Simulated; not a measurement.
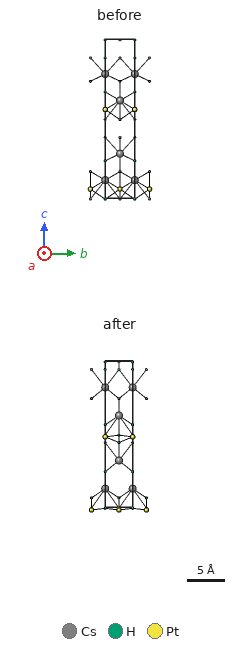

The structure of a crystal of Cs2H6Pt (built on the Ce2Ge6Pd-38 type type) before (top) and after (bottom) a relaxation, at one scale.

A ball-and-stick model of the conventional cell (2 times the calculation's cell), seen along the a axis. Lengths and directions refer to the drawn axes.

Computed with DFT, PBEsol, plane waves, PAW. (plane-wave cutoff 420 eV; k-point mesh 6 × 6 × 6; occupations fermi dirac; smearing width 0.03 eV; no spin polarisation; cell and atoms relaxed; force threshold 0.01 eV/Å; at most 120 steps)

Q: What changed between the two?

A: The largest move relative to the cell is that of an H atom, 2.07 Å along −c. By element the largest moves are H 2.07 Å, Pt 1.53 Å, Cs 0.79 Å. The volume changes by −22.4 %, with a 4.086 → 3.712 Å (−9.2 %), b 4.050 → 3.765 Å (−7.0 %), c 21.826 → 20.052 Å (−8.1 %). Near-neighbour distances that change, for instance: H–Pt 4.337 → 2.022 Å, H–Pt 4.352 → 2.039 Å, Cs–H 3.195 → 5.445 Å, H–H 2.464 → 1.010 Å. New near contacts form: H–Pt (4.34 → 2.02 Å), H–Pt (4.35 → 2.04 Å). Near contacts open: Cs–H (3.20 → 5.44 Å). Among the angles between lasting bonds that change: Cs–H–Cs 142.1° → 119.6°, Cs–H–Cs 85.6° → 73.9°, Cs–H–Cs 84.4° → 74.7°. The space group stays Amm2 (No. 38). The energy falls by 9.135 eV per cell of the calculation in 20 accepted moves (21 points after the start). Largest force component: 1.8 eV/Å at the start, 0.0051 eV/Å at the end. The pressure goes from −4.91 to −0.03 GPa. At 1 point the geometry stayed and the basis and grid were re-selected for the new cell (energy shift of 10.4 meV per cell of the calculation at most each time). Cost: 2.8 min on 4 threads of Arm Neoverse V2, on a shared host, peak memory 0.63 GiB.

Limits of the set-up: without a dispersion correction the spacing of layers or molecules that only dispersion holds together is unreliable.
